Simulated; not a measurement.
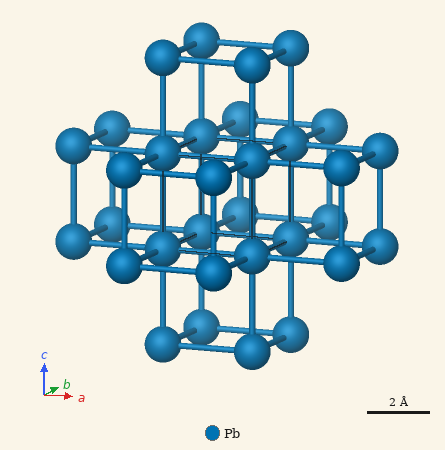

Structure drawing (ball-and-stick), viewed slightly off an axis. The box is the conventional unit cell; atoms on or close to its faces, edges and corners are drawn wherever they repeat. Atoms just outside the outline that bond to atoms inside are added.

The composition is Pb.

**Which prototype does it follow?**

Simple cubic (α-Po type).

**Give the coordination environment of Pb.**

Six Pb in an octahedral arrangement at about 3.2 Å.

**How far does the bonding extend?**

The bonds build a three-dimensional framework.

Source of the structure: a textbook structure type filled with this element (whether it is the usual form wasn't checked). The final geometry of a relaxation with the program, DFT PBEsol, scalar-relativistic, plane waves, PAW is shown.

Cost: the PBEsol cell relaxation behind this took 12 s (wall time) on one thread (processor not recorded). The program was a development build.
